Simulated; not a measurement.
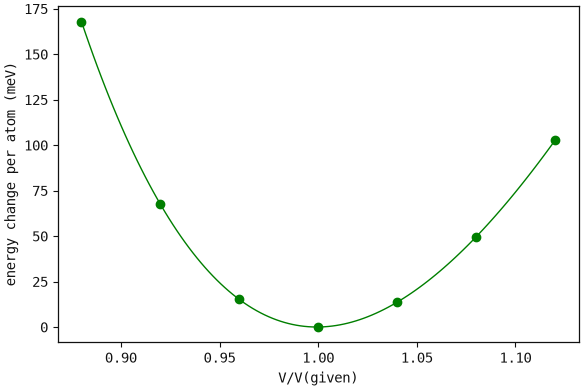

The picture above shows the energy change per atom against V/V(given) for Pd, space group P6/mmm (No. 191).

The given structure:
```
CELL_PARAMETERS angstrom
4.42567 0.00000 0.00000
-2.21283 3.83274 0.00000
0.00000 0.00000 2.63374
ATOMIC_POSITIONS crystal
Pd 0.00000 0.00000 0.00000
Pd 0.33333 0.66667 0.50000
Pd 0.66667 0.33333 0.50000
```

Method: plane-wave DFT, scalar-relativistic PAW made under PBE with cores redone for the functional, no dispersion; the given relaxed cell is scaled uniformly, energy at zero smearing counts from the unscaled cell, pressure at the given Fermi-Dirac smearing is positive in compression. Level: PBEsol, no spin polarisation.

| setting | value |
| --- | --- |
| wave cutoff | 420 eV |
| smearing width | 0.1 eV |
| k mesh | 9×9×13 |

V(given) is 14.89 Å³/atom.

This calculation gives: equilibrium volume 14.88 Å³/atom and bulk modulus 193 GPa.

Now the level changes from PBEsol to RPBE, each curve being scaled from that level's own relaxed cell. Predict the effect.

The equilibrium volume rises from 14.88 to 16.14 Å³/atom (+8.5 %) and the bulk modulus falls from 193 to 139 GPa (−28 %).

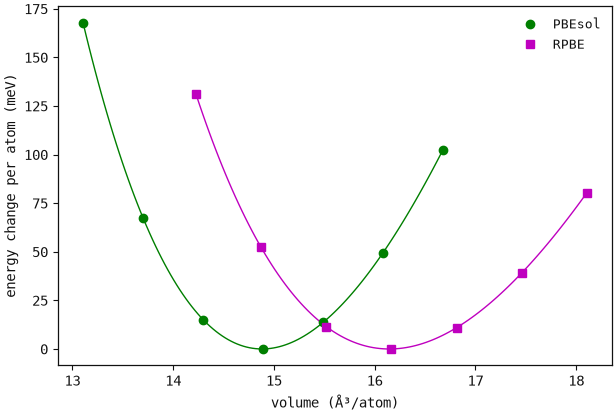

The two results together.

V0 and the bulk modulus come from third-order Birch–Murnaghan fits.

Wall-clock times with 3 atoms in the input: PBEsol equation of state (7 runs), 2.4 to 4.4 s each on 2 threads (processor not recorded); RPBE equation of state (7 runs), 2.7 to 4.2 s each on 2 threads of Intel Xeon Platinum 8488C (Sapphire Rapids). This isn't a like-for-like benchmark. Some hosts were shared with other jobs. The program was a development build.
